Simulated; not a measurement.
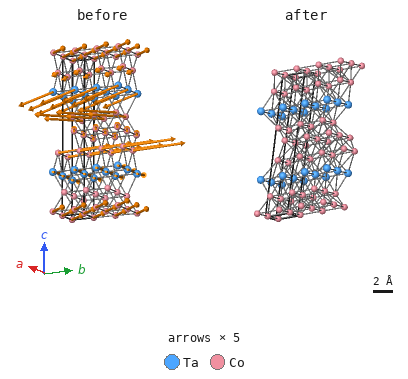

The structure of solid TaCo₃ (a generated structure, set up in P1) (coarse preliminary run) before (left) and after (right) a relaxation, at one scale. The orange arrows give the displacements (the part carried along by the change of the cell is left out), magnified 5 times.

A ball-and-stick model of the cell of the calculation, repeated 2 × 3 × 1 with one cell outlined, seen from a free direction.

The calculation used an electronic-structure code, DFT PBE, scalar-relativistic, plane waves, PAW. Settings: plane-wave cutoff 420 eV; k-point mesh 8 × 8 × 2; occupations gaussian; smearing width 0.2 eV; collinear spin; cell and atoms relaxed; force threshold 0.025 eV/Å; at most 60 steps.

Q: Summarise the run.

A: The run was cut off at its time limit before the relaxation converged, so the last structure is only a point on the way. Over 7 geometry steps the energy falls by 3.935 eV per cell of the calculation. Largest force component: 0.77 eV/Å at the start, 1 eV/Å at the end. The pressure goes from −1.73 to 0.61 GPa. A Co atom moves most relative to the cell: 1.16 Å along [−1 3 0]. By element the largest moves are Co 1.16 Å, Ta 0.91 Å. The drawn cell changes as follows: a 2.539 → 2.602 Å (+2.5 %), b 2.575 → 2.594 Å (+0.7 %), c 17.595 → 15.875 Å (−9.8 %), α 89.3° → 79.3°, β 90.5° → 99.1°, γ 90.2° → 94.4°; the volume changes by −9.7 %. Near-neighbour distances that change, for instance: Co–Ta 3.688 → 2.505 Å, Co–Ta 3.641 → 2.640 Å, Co–Co 3.492 → 2.563 Å, Co–Ta 3.699 → 2.790 Å. New near contacts form: Co–Ta (3.63 → 2.63 Å), Co–Ta (3.64 → 2.64 Å), Co–Ta (3.68 → 2.51 Å), Co–Ta (3.68 → 2.95 Å). The space group stays P1 (No. 1). The run took 9.5 min on 4 threads of Arm Neoverse V2, on a shared host, peak memory 1.1 GiB.
